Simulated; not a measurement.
# LaN: how the settings move a single-point run

Question: which choices in the input matter for LaN?

Computed with an electronic-structure code (reference: DFT, PBE, plane waves, PAW, unless a step's input says otherwise).

3 further runs of the same task are left out: 2 for a known fault of the program, 1 that didn't finish.

## 1. The starting structure

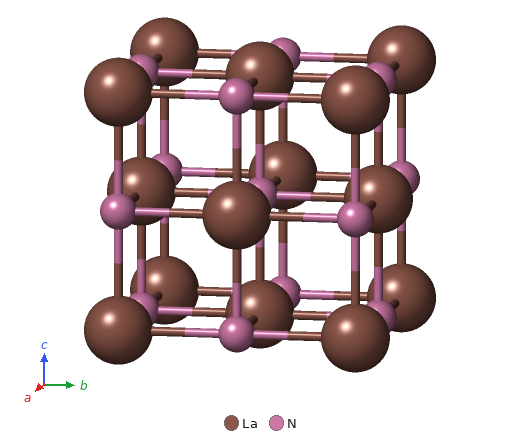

The starting structure, seen slightly off an axis (lanthanum brown, nitrogen pink). Atoms on the faces are drawn again on the opposite ones. The cell drawn here is the conventional one.

Structure file:

```xyz
2
Lattice="0.0000 2.6528 2.6528 2.6528 0.0000 2.6528 2.6528 2.6528 0.0000" Properties=species:S:1:pos:R:3 pbc="T T T"
La    0.0000    0.0000    0.0000
N     2.6528    2.6528    2.6528
```

## 2. The reference run

input.yaml

```yaml
crystal:
  lattice:
    - [0.0, 2.6527572768, 2.6527572768]
    - [2.6527572768, 0.0, 2.6527572768]
    - [2.6527572768, 2.6527572768, 0.0]
  atoms:
    - { symbol: La, position: [0.0, 0.0, 0.0] }
    - { symbol: "N", position: [0.5, 0.5, 0.5] }
kpoints:
  mp_grid: { grid: [6, 6, 6] }
hamiltonian:
  xc: pbe
scf:
  occupations: { method: fermi_dirac, width: 0.02 }
  n_extra_bands: 4
output:
  forces: true
  stress: true
  eigenvalues: true
```

Command:

```sh
$ dft run input.yaml --threads 4 --pin off --max-ram 3686MiB --backend cpu --events-out ev --progress --plain --runs-dir out
```

What it wrote:

```text
Warning: RAYON_NUM_THREADS=4 ignored (pool sized by the plan → 4); use --threads N
scf.n_extra_bands = 4 over 8 filled bands (N_el = 16.0): the run solves 12 bands
Engine: dft, x86_64-unknown-linux-gnu
Pseudopotentials: kind: paw
Pseudopotential: La, paw, valence charge 11, recommended cutoff 420 eV (normal), La.paw
Pseudopotential: N, paw, valence charge 5, recommended cutoff 420 eV (normal), N.paw
Functional definition: PBE
  parameter kappa = 0.804
  parameter beta = 0.06672455060314922
  exchange = pbe_x(kappa = kappa, mu = beta*pi^2/3)
  correlation = pbe_c(beta = beta)
Crystal: 2 atoms, lattice volume = 37.336 Å³
Basis set: ecut = 420 eV, 725 PW (Γ), exchange–correlation on 54×54×54 points (8 copies of the dense FFT grid, shifted against one another)
Bands: 12, of which v1, the nominal top of the filled ones, is band 8 counted from 1 (7 counted from 0)
Symmetry: 48 space group operations
Space group: Fm-3m (ITA 225), of the structure as read, at distance tolerance 3.3e-5 Å
k-points: 16 of 216
Non-local potential: La, projectors of the file, l = 0: 3, l = 1: 2, l = 2: 2, l = 3: 3
Non-local potential: N, projectors of the file, l = 0: 2, l = 1: 2, l = 2: 1
PAW form: soft (Blöchl's): semilocal exchange-correlation on the pseudo side does not see the compensation charge
PAW one-centre angular grid: La, 590 points (default); XC on 64 Gauss nodes
PAW one-centre angular grid: N, 110 points (default); XC on 64 Gauss nodes
Initial density: superposition of atomic densities (neutral atoms: chi_scale 0, normalization atom), corrected by the library's trained network
Initial wavefunctions: pseudopotential atomic-orbital guess
Functional: x = pbe(κ = 0.804, μ = 0.2195149727645171), c = pbe(β = 0.06672455060314922)
SCF iter   1: F=—  HF=-6636.645468 eV  |F-HF|=—  |Δ(HF+E_count)|=         —  Δρ=1.06e-3  dr2=4.24e-4  ethr=1.77e-3  ⟨swp⟩=4.1  Hψ=902  notcnv=0
preconditioner: auto → Kerker (q_TF=auto, 2.369 Å⁻¹)  [metal: Δε(μ)=0.037 eV  Ē_g=11.772 eV  σ=0.020 eV  W_gap=0.43  n_scr=14 (ndim 8)  ℏωp=22.7 eV  f_vac=0.000  D(μ)=0.57/eV (n_scr^D=0)]
SCF iter   2: F=—  HF=-6636.645373 eV  |F-HF|=—  |Δ(HF+E_count)|=   9.52e-5  Δρ=5.29e-4  dr2=6.71e-5  ethr=2.65e-6  ⟨swp⟩=2.0  Hψ=449  notcnv=0
preconditioner: auto → none  [insulator: Δε(μ)=0.049 eV  Ē_g=11.766 eV  σ=0.020 eV  W_gap=0.54  n_scr=14 (ndim 8)  ℏωp=22.7 eV  f_vac=0.000  D(μ)=0.49/eV (n_scr^D=0)  ε∞_Penn≈4.7]
SCF iter   3: F=—  HF=-6636.645413 eV  |F-HF|=—  |Δ(HF+E_count)|=   3.98e-5  Δρ=2.93e-4  dr2=3.06e-5  ethr=4.19e-7  ⟨swp⟩=2.0  Hψ=293  notcnv=0
SCF iter   4: F=—  HF=-6636.645437 eV  |F-HF|=—  |Δ(HF+E_count)|=   2.44e-5  Δρ=1.02e-4  dr2=3.71e-6  ethr=1.91e-7  ⟨swp⟩=2.5  Hψ=260  notcnv=0
SCF iter   5: F=—  HF=-6636.645441 eV  |F-HF|=—  |Δ(HF+E_count)|=   3.40e-6  Δρ=2.09e-5  dr2=1.31e-7  ethr=2.32e-8  ⟨swp⟩=2.0  Hψ=240  notcnv=0
SCF iter   6: F=-6636.645441 eV  HF=-6636.645441 eV  |F-HF|=3.21e-10  |Δ(HF+E_count)|=   1.20e-7  Δρ=3.00e-6  dr2=2.20e-9  ethr=6.25e-10  ⟨swp⟩=5.0  Hψ=917  notcnv=0
SCF 1 converged in 6 iterations: F = -6636.645441 eV  dr2 = 2.20e-9
SCF converged after 6 iterations
Free energy (F): -6636.645441 eV
Harris-Foulkes:  -6636.645441 eV  (|F-HF|=3.21e-10)
Internal energy: -6636.644823 eV  (E = F + TS)
E sigma→0 (E₀):  -6636.645132 eV
Entropy (-TS):   -0.000618 eV (-0.309 meV/atom)
Fermi energy:    11.626668 eV
--- Per-component energies (eV) ---
  E_band       = 3.889305
  E_kinetic    = 320.678947
  E_local      = -417.572203  (includes V_loc(G=0)·N_el)
  E_nonlocal   = 141.693285
  E_hartree    = 133.118854
  E_xc         = -199.998088
  E_vxc        = -224.620652  (∫ρ·V_xc dr)
  E_paw        = -5543.503609  (= ΣΔE_a)
  E_vpaw       = -82.528034  (= ΣTr[D̂ρ^β])
  E_aug_tail   = 0.000089  (compensation charges beyond the density's cutoff)
  E_ewald      = -1071.062099
  E_smearing   = -0.000618  (= −TS)
  E_closure    = -0.000000  (closes the sum)
  Σ components = -6636.645441   (vs F -6636.645441, Δ=0.00e0)
--- Forces (eV/Å), atoms counted from 1 ---
  atom   1  La    -0.00000000     0.00000000     0.00000000
  atom   2  N      0.00000000    -0.00000000    -0.00000000
  max |Σ_I F_I| component: 1.40e-29 eV/Å
--- Stress (GPa, compression-positive) ---
        0.078113      -0.000000      -0.000000
        0.000000       0.078113       0.000000
       -0.000000      -0.000000       0.078113
  P = ⅓ Tr σ = 0.0781 GPa (0.781 kbar)
--- Band table (eV; the first three rows and the last of 16) ---
  k-point 0: bands = ["-19.6022", "-2.6469", "-2.6469", "-2.6469", "-0.2602", "11.1894", "11.1894", "11.1894", "14.4146", "14.4146", "14.4146", "14.6129"]
  k-point 1: bands = ["-19.5468", "-3.4079", "-2.6806", "-2.6806", "0.4170", "10.3336", "10.6845", "10.6845", "13.9091", "14.7034", "14.7034", "15.3433"]
  k-point 2: bands = ["-19.4329", "-4.4255", "-2.7464", "-2.7464", "1.2592", "9.0933", "9.9103", "9.9103", "14.3167", "15.0502", "15.0502", "15.6081"]
  k-point 15: bands = ["-19.3030", "-3.8750", "-3.5354", "-3.4432", "0.2595", "10.1818", "11.0905", "11.3965", "13.1531", "14.9127", "15.3199", "15.4071"]
```

Wall time 0.93 s (4 threads of an x86-64 CPU, shared host); peak memory 0.33 GiB.

## 3. Changing settings: symmetry.detect false

Edit input.yaml of step 2 so:

```diff
@@ -8,2 +8,3 @@
     - { symbol: "N", position: [0.5, 0.5, 0.5] }
+  symmetry: { detect: false }
 kpoints:
```

Command:

```sh
$ dft run input.yaml --threads 4 --pin off --max-ram 3686MiB --backend cpu --events-out ev --progress --plain --runs-dir out
```

What it wrote:

```text
Warning: RAYON_NUM_THREADS=4 ignored (pool sized by the plan → 4); use --threads N
scf.n_extra_bands = 4 over 8 filled bands (N_el = 16.0): the run solves 12 bands
[... 9 set-up lines as earlier in the session ...]
Crystal: 2 atoms, lattice volume = 37.336 Å³
Basis set: ecut = 420 eV, 725 PW (Γ), exchange–correlation on 54×54×54 points (8 copies of the dense FFT grid, shifted against one another)
Bands: 12, of which v1, the nominal top of the filled ones, is band 8 counted from 1 (7 counted from 0)
Symmetry: 1 space group operations
k-points: 112 of 216 (time reversal used)
[... 8 set-up lines as earlier in the session ...]
SCF iter   1: F=—  HF=-6636.645517 eV  |F-HF|=—  |Δ(HF+E_count)|=         —  Δρ=1.06e-3  dr2=4.29e-4  ethr=1.77e-3  ⟨swp⟩=4.0  Hψ=6347  notcnv=0
preconditioner: auto → Kerker (q_TF=auto, 2.369 Å⁻¹)  [metal: Δε(μ)=0.037 eV  Ē_g=11.772 eV  σ=0.020 eV  W_gap=0.43  n_scr=14 (ndim 8)  ℏωp=22.7 eV  f_vac=0.000  D(μ)=0.57/eV (n_scr^D=0)]
SCF iter   2: F=—  HF=-6636.645373 eV  |F-HF|=—  |Δ(HF+E_count)|=   1.44e-4  Δρ=5.32e-4  dr2=6.89e-5  ethr=2.68e-6  ⟨swp⟩=2.0  Hψ=3153  notcnv=0
preconditioner: auto → none  [insulator: Δε(μ)=0.049 eV  Ē_g=11.766 eV  σ=0.020 eV  W_gap=0.54  n_scr=14 (ndim 8)  ℏωp=22.7 eV  f_vac=0.000  D(μ)=0.49/eV (n_scr^D=0)  ε∞_Penn≈4.7]
SCF iter   3: F=—  HF=-6636.645413 eV  |F-HF|=—  |Δ(HF+E_count)|=   3.96e-5  Δρ=2.92e-4  dr2=3.03e-5  ethr=4.31e-7  ⟨swp⟩=2.0  Hψ=2083  notcnv=0
SCF iter   4: F=—  HF=-6636.645437 eV  |F-HF|=—  |Δ(HF+E_count)|=   2.42e-5  Δρ=1.11e-4  dr2=4.42e-6  ethr=1.90e-7  ⟨swp⟩=2.3  Hψ=1781  notcnv=0
SCF iter   5: F=—  HF=-6636.645441 eV  |F-HF|=—  |Δ(HF+E_count)|=   4.01e-6  Δρ=2.47e-5  dr2=1.91e-7  ethr=2.77e-8  ⟨swp⟩=2.0  Hψ=1680  notcnv=0
SCF iter   6: F=-6636.645441 eV  HF=-6636.645441 eV  |F-HF|=2.55e-11  |Δ(HF+E_count)|=   1.59e-7  Δρ=3.23e-6  dr2=2.61e-9  ethr=6.25e-10  ⟨swp⟩=5.1  Hψ=6312  notcnv=0
SCF 1 converged in 6 iterations: F = -6636.645441 eV  dr2 = 2.61e-9
SCF converged after 6 iterations
Free energy (F): -6636.645441 eV
Harris-Foulkes:  -6636.645441 eV  (|F-HF|=2.55e-11)
Internal energy: -6636.644823 eV  (E = F + TS)
E sigma→0 (E₀):  -6636.645132 eV
Entropy (-TS):   -0.000618 eV (-0.309 meV/atom)
Fermi energy:    11.626664 eV
--- Per-component energies (eV) ---
  E_band       = 3.889224
  E_kinetic    = 320.679008
  E_local      = -417.572361  (includes V_loc(G=0)·N_el)
  E_nonlocal   = 141.693329
  E_hartree    = 133.118944
  E_xc         = -199.998101
  E_vxc        = -224.620666  (∫ρ·V_xc dr)
  E_paw        = -5543.503633  (= ΣΔE_a)
  E_vpaw       = -82.528046  (= ΣTr[D̂ρ^β])
  E_aug_tail   = 0.000089  (compensation charges beyond the density's cutoff)
  E_ewald      = -1071.062099
  E_smearing   = -0.000618  (= −TS)
  E_closure    = 0.000000  (closes the sum)
  Σ components = -6636.645441   (vs F -6636.645441, Δ=0.00e0)
--- Forces (eV/Å), atoms counted from 1 ---
  atom   1  La     0.00000137    -0.00000360     0.00000232
  atom   2  N     -0.00000116     0.00000279    -0.00000193
  max |Σ_I F_I| component: 8.05e-7 eV/Å
--- Stress (GPa, compression-positive) ---
        0.078095       0.000003       0.000005
        0.000003       0.078115       0.000013
        0.000005       0.000013       0.078102
  P = ⅓ Tr σ = 0.0781 GPa (0.781 kbar)
--- Band table (eV; the first three rows and the last of 112) ---
  k-point 0: bands = ["-19.6022", "-2.6469", "-2.6469", "-2.6469", "-0.2602", "11.1894", "11.1894", "11.1894", "14.4146", "14.4146", "14.4146", "14.6129"]
  k-point 1: bands = ["-19.5468", "-3.4080", "-2.6806", "-2.6806", "0.4170", "10.3336", "10.6845", "10.6845", "13.9091", "14.7034", "14.7034", "15.3433"]
  k-point 2: bands = ["-19.4329", "-4.4255", "-2.7464", "-2.7464", "1.2592", "9.0933", "9.9103", "9.9103", "14.3167", "15.0501", "15.0501", "15.6081"]
  k-point 111: bands = ["-19.3743", "-4.8335", "-2.7785", "-2.7785", "1.5784", "8.5823", "9.5933", "9.5933", "14.8857", "15.1353", "15.1353", "15.6250"]
```

Wall time 2.5 s (4 threads of an x86-64 CPU, shared host); peak memory 0.42 GiB.

Energy and cycle count are those of the reference, so the change (use of symmetry) left the result and the number of cycles as they were.

## 4. A run with other settings

Edit input.yaml of step 2 so:

```diff
@@ -15,2 +15,3 @@
   n_extra_bands: 4
+  max_iter: 96
 output:
@@ -19 +20,4 @@
   eigenvalues: true
+magnetization:
+  spin_polarized: true
+  initial_magnetization: 6.0
```

Command:

```sh
$ dft run input.yaml --threads 4 --pin off --max-ram 3686MiB --backend cpu --events-out ev --progress --plain --runs-dir out
```

What it wrote:

```text
Warning: the band count 12 (scf.n_extra_bands) hosts the net moment |M| = 6.0000 μB (N_el = 16) but caps the reachable moment at 2·n_bands − N_el = 8.0000 μB, below the 15 bands that the automatic rule leaves for it — a moment growing past the seed, or the majority channel's smearing tail, pins there with fewer empty majority states than that count leaves; raise or omit scf.n_extra_bands unless the cap is intended
Warning: where an SCF of this run starts from atoms to list the orders of its open shells, La (site 0, from 0) starts with 0.13 μB on its 4f shell and 0.87 μB on its 5d shell, in the place of the 3.00 μB that the deck gives it: its open shells can hold no more by Hund's first rule. To start from spheres of the given moment, type scf.initial_density.shell_occupations: []
Warning: RAYON_NUM_THREADS=4 ignored (pool sized by the plan → 4); use --threads N
scf.n_extra_bands = 4 over 8 filled bands (N_el = 16.0): the run solves 12 bands
[... 9 set-up lines as earlier in the session ...]
Crystal: 2 atoms, lattice volume = 37.336 Å³
Basis set: ecut = 420 eV, 725 PW (Γ), exchange–correlation on 54×54×54 points (8 copies of the dense FFT grid, shifted against one another)
Bands: 12, of which v1, the nominal top of the filled ones, is band 8 counted from 1 (7 counted from 0)
[... 2 set-up lines as earlier in the session ...]
Magnetic group: BNS 225.116 (UNI 1618), of the structure as read, at distance tolerance 3.3e-5 Å
k-points: 16 of 216
[... 5 set-up lines as earlier in the session ...]
Initial density: superposition of atomic densities (chi_scale 0.1, normalization cell, long waves kept (reshape's long-wave potential 0.00 eV rms))
Starting moments: Σ|m| = 6 μB on 2 of 2 sites
[... 2 set-up lines as earlier in the session ...]
SCF iter   1: F=—  HF=-6625.471724 eV  |F-HF|=—  |Δ(HF+E_count)|=         —  Δρ=1.93e-1 (↑1.93e-1 ↓3.88e-2)  dr2=2.29e1  dr2_m=3.05e0  M=6.000 μB ∫|m|=6.000 μB  β_m=0.30  ethr=3.10e-3  ⟨swp⟩=4.0  Hψ=1644  notcnv=0
Mixer restart at iter 1: flushing history
preconditioner: auto → Kerker (q_TF=auto, 2.369 Å⁻¹)  [metal: Δε(μ)=0.016 eV  Ē_g=9.807 eV  σ=0.020 eV  W_gap=0.20  n_scr=14 (ndim 8)  ℏωp=22.7 eV  f_vac=0.000  D(μ)=6.90/eV (n_scr^D=112)]
spin=Collinear: Kerker preconditioning applied to the charge; magnetization (m = ρ↑ − ρ↓) channel mixes plain (no charge-response kernel on spin).
SCF iter   2: F=—  HF=-6634.338207 eV  |F-HF|=—  |Δ(HF+E_count)|=         —  Δρ=1.20e-1 (↑1.07e-1 ↓1.20e-1)  dr2=1.72e0  dr2_m=4.07e0  M=0.253 μB ∫|m|=0.367 μB  β_m=0.30  ethr=3.10e-3  ⟨swp⟩=3.3  Hψ=1150  notcnv=0  defer=16
Mixer restart at iter 2: flushing history
preconditioner: auto → none  [insulator: Δε(μ)=0.056 eV  Ē_g=12.777 eV  σ=0.020 eV  W_gap=0.60  n_scr=14 (ndim 8)  ℏωp=22.7 eV  f_vac=0.000  D(μ)=1.31/eV (n_scr^D=14)  ε∞_Penn≈4.2]
SCF iter   3: F=—  HF=-6635.382734 eV  |F-HF|=—  |Δ(HF+E_count)|=    1.04e0  Δρ=8.18e-2 (↑8.08e-2 ↓8.18e-2)  dr2=4.31e-1  dr2_m=2.16e0  M=0.091 μB ∫|m|=0.323 μB  β_m=0.59  ethr=3.10e-3  ⟨swp⟩=3.4  Hψ=1115  notcnv=0
SCF iter   4: F=—  HF=-6636.540079 eV  |F-HF|=—  |Δ(HF+E_count)|=    1.16e0  Δρ=1.98e-2 (↑6.41e-3 ↓1.98e-2)  dr2=1.31e-1  dr2_m=5.29e-2  M=0.011 μB ∫|m|=0.178 μB  β_m=0.58  ethr=2.69e-3  ⟨swp⟩=3.7  Hψ=1144  notcnv=0
SCF iter   5: F=—  HF=-6636.608535 eV  |F-HF|=—  |Δ(HF+E_count)|=   6.85e-2  Δρ=1.20e-2 (↑1.20e-2 ↓4.30e-3)  dr2=1.15e-1  dr2_m=5.69e-3  M=-0.004 μB ∫|m|=0.108 μB  β_m=0.54  ethr=8.18e-4  ⟨swp⟩=3.0  Hψ=751  notcnv=0
SCF iter   6: F=—  HF=-6636.644177 eV  |F-HF|=—  |Δ(HF+E_count)|=   3.56e-2  Δρ=3.42e-3 (↑3.42e-3 ↓2.23e-3)  dr2=5.77e-4  dr2_m=2.63e-3  M=-0.003 μB ∫|m|=0.071 μB  β_m=0.70  ethr=7.21e-4  ⟨swp⟩=2.6  Hψ=727  notcnv=0
SCF iter   7: F=—  HF=-6636.644208 eV  |F-HF|=—  |Δ(HF+E_count)|=   3.10e-5  Δρ=2.28e-3 (↑2.28e-3 ↓5.86e-4)  dr2=2.61e-3  dr2_m=5.32e-4  M=-0.005 μB ∫|m|=0.043 μB  β_m=0.68  ethr=3.61e-6  ⟨swp⟩=2.8  Hψ=825  notcnv=0
SCF iter   8: F=—  HF=-6636.645003 eV  |F-HF|=—  |Δ(HF+E_count)|=   7.95e-4  Δρ=9.51e-4 (↑9.51e-4 ↓3.16e-4)  dr2=8.42e-4  dr2_m=4.89e-5  M=-0.004 μB ∫|m|=0.019 μB  β_m=0.84  ethr=3.61e-6  ⟨swp⟩=2.0  Hψ=692  notcnv=0
SCF iter   9: F=—  HF=-6636.645430 eV  |F-HF|=—  |Δ(HF+E_count)|=   4.27e-4  Δρ=1.69e-4 (↑1.69e-4 ↓5.55e-5)  dr2=1.92e-5  dr2_m=2.52e-6  M=-0.001 μB ∫|m|=0.005 μB  β_m=0.92  ethr=3.61e-6  ⟨swp⟩=2.1  Hψ=628  notcnv=0
SCF iter  10: F=—  HF=-6636.645440 eV  |F-HF|=—  |Δ(HF+E_count)|=   1.05e-5  Δρ=2.07e-5 (↑1.21e-5 ↓2.07e-5)  dr2=5.37e-8  dr2_m=8.89e-8  M=-0.000 μB ∫|m|=0.001 μB  β_m=0.96  ethr=1.20e-7  ⟨swp⟩=2.3  Hψ=578  notcnv=0
SCF iter  11: F=—  HF=-6636.645441 eV  |F-HF|=—  |Δ(HF+E_count)|=   5.29e-7  Δρ=4.64e-6 (↑4.64e-6 ↓1.49e-6)  dr2=9.31e-9  dr2_m=2.51e-9  M=-0.000 μB ∫|m|=0.000 μB  β_m=0.98  ethr=3.36e-10  ⟨swp⟩=2.6  Hψ=688  notcnv=0
SCF iter  12: F=—  HF=-6636.645441 eV  |F-HF|=—  |Δ(HF+E_count)|=   1.76e-8  Δρ=4.88e-7 (↑4.88e-7 ↓2.21e-7)  dr2=9.03e-11  dr2_m=3.43e-11  M=-0.000 μB ∫|m|=0.000 μB  β_m=0.99  ethr=5.82e-11  ⟨swp⟩=2.0  Hψ=627  notcnv=0
SCF iter  13: F=-6636.645441 eV  HF=-6636.645441 eV  |F-HF|=4.55e-12  |Δ(HF+E_count)|=  1.19e-10  Δρ=6.30e-8 (↑6.30e-8 ↓2.63e-8)  dr2=3.53e-12  dr2_m=2.04e-13  M=0.000 μB ∫|m|=0.000 μB  ethr=1.00e-12  ⟨swp⟩=1.7  Hψ=1266  notcnv=0
SCF 1 converged in 13 iterations: F = -6636.645441 eV  dr2 = 3.53e-12
WARN: the starting moments were not kept: the SCF closed with an absolute magnetisation of 1.3e-6 μB, where they sum to 6 μB in size (2 sites). That is at most 0.1 of that sum. Measured as dr2_m measures the in/out step, that magnetisation stands 4.0e-13 eV from none, at or under the dr2_threshold of 1.0e-7 eV: it is no larger than a step whose dr2_m would equal this threshold. The system may hold no moment; this SCF shows only that its start led to no more than that. To try another start: raise the starting moments (crystal.atoms[].spin, magnetization.per_species, magnetization.initial_magnetization, or on a non-collinear deck that types none of these the spinor_matrix: blocks that start its atoms; where the total moment is fixed, keep their sum and leave initial_magnetization as it is; typed ones take the place of any that the run laid by itself, positive ones on a crystal's lanthanoids without a Hubbard term where scf.initial_density.shell_occupations: [] is typed) or, if the notice of its spin-set hold's release reads "site moments contracting" or "site moments show no strong build", lengthen the hold (scf.mixing.spin_hold: { on: { confirm: 4 } }). Each may lead to a state that holds a moment. A second SCF, from the converged charge density, with the starting moments and any scf.initial_density.shell_occupations laid on it anew, would have followed, and was not run: the deck does not ask for one (magnetization.retry_lost_moments is false, the default). To let it run, set magnetization.retry_lost_moments: true and run the deck again, where that key's refused combinations let it; where memory then withholds it, that run's warning says so.
SCF converged after 13 iterations
Magnetization: 0.0000 μB (8.0000 up, 8.0000 down)
Absolute magnetization: 0.0000 μB (∫|ρ↑−ρ↓|, with the PAW one-centre terms)
Spin contamination: 0.0000 ħ² per cell (⟨S²⟩ above its minimum at these occupations)
Per-site moments (μB) at R_I (Å): [(1.582110752976411e-7, 1.0942623766800001), (-5.562801649460623e-7, 1.0942623766800001)]
Free energy (F): -6636.645441 eV
Harris-Foulkes:  -6636.645441 eV  (|F-HF|=4.55e-12)
Internal energy: -6636.644823 eV  (E = F + TS)
E sigma→0 (E₀):  -6636.645132 eV
Entropy (-TS):   -0.000618 eV (-0.309 meV/atom)
Fermi energy:    11.626674 eV
--- Per-component energies (eV) ---
  E_band       = 3.889089
  E_kinetic    = 320.678937
  E_local      = -417.572230  (includes V_loc(G=0)·N_el)
  E_nonlocal   = 141.693415
  E_hartree    = 133.118828
  E_xc         = -199.998082
  E_vxc        = -224.620639  (∫ρ·V_xc dr)
  E_paw        = -5543.503683  (= ΣΔE_a)
  E_vpaw       = -82.528118  (= ΣTr[D̂ρ^β])
  E_aug_tail   = 0.000089  (compensation charges beyond the density's cutoff)
  E_ewald      = -1071.062099
  E_smearing   = -0.000618  (= −TS)
  E_closure    = 0.000000  (closes the sum)
  Σ components = -6636.645441   (vs F -6636.645441, Δ=0.00e0)
--- Forces (eV/Å), atoms counted from 1 ---
  atom   1  La    -0.00000000     0.00000000     0.00000000
  atom   2  N      0.00000000    -0.00000000     0.00000000
  max |Σ_I F_I| component: 1.86e-29 eV/Å
--- Stress (GPa, compression-positive) ---
        0.078153       0.000000      -0.000000
       -0.000000       0.078153       0.000000
        0.000000       0.000000       0.078153
  P = ⅓ Tr σ = 0.0782 GPa (0.782 kbar)
--- Band table (eV; the first three rows and the last of 32) ---
  k-point 0 ↑: bands = ["-19.6022", "-2.6469", "-2.6469", "-2.6469", "-0.2602", "11.1894", "11.1894", "11.1894", "14.4145", "14.4145", "14.4145", "14.6128"]
  k-point 1 ↑: bands = ["-19.5469", "-3.4080", "-2.6806", "-2.6806", "0.4170", "10.3336", "10.6845", "10.6845", "13.9091", "14.7034", "14.7034", "15.3433"]
  k-point 2 ↑: bands = ["-19.4329", "-4.4255", "-2.7464", "-2.7464", "1.2592", "9.0934", "9.9103", "9.9103", "14.3166", "15.0501", "15.0501", "15.6081"]
  k-point 15 ↓: bands = ["-19.3031", "-3.8750", "-3.5354", "-3.4432", "0.2595", "10.1818", "11.0906", "11.3965", "13.1531", "14.9127", "15.3198", "15.4070"]
```

It took 1.9 s on 4 threads of an x86-64 CPU, shared host; peak memory 0.34 GiB.

## 5. A look at that input

This run ends as converged, with warnings (given moment on shells, moment headroom below auto, seeded moment not kept). Its log warns: «the band count 12 (scf.n_extra_bands) hosts the net moment |M| = 6.0000 μB (N_el = 16) but caps the reachable moment at 2·n_bands − N_el = 8.0000 μB ...»

In the input, magnetization.spin_polarized is true; magnetization.initial_magnetization is 6.0. The starting moment is not one that the system holds. In a periodic run it is only a start, and the SCF did not keep it. The run ends with a total moment of 0.00 μB.

To undo it: delete magnetization.spin_polarized and magnetization.initial_magnetization (the default then holds).

With the changed spin polarisation the energy stays within 0.5 meV/atom: no moment survives, so both runs end on the same non-magnetic state.

(Part 1 of 2 ends here.)
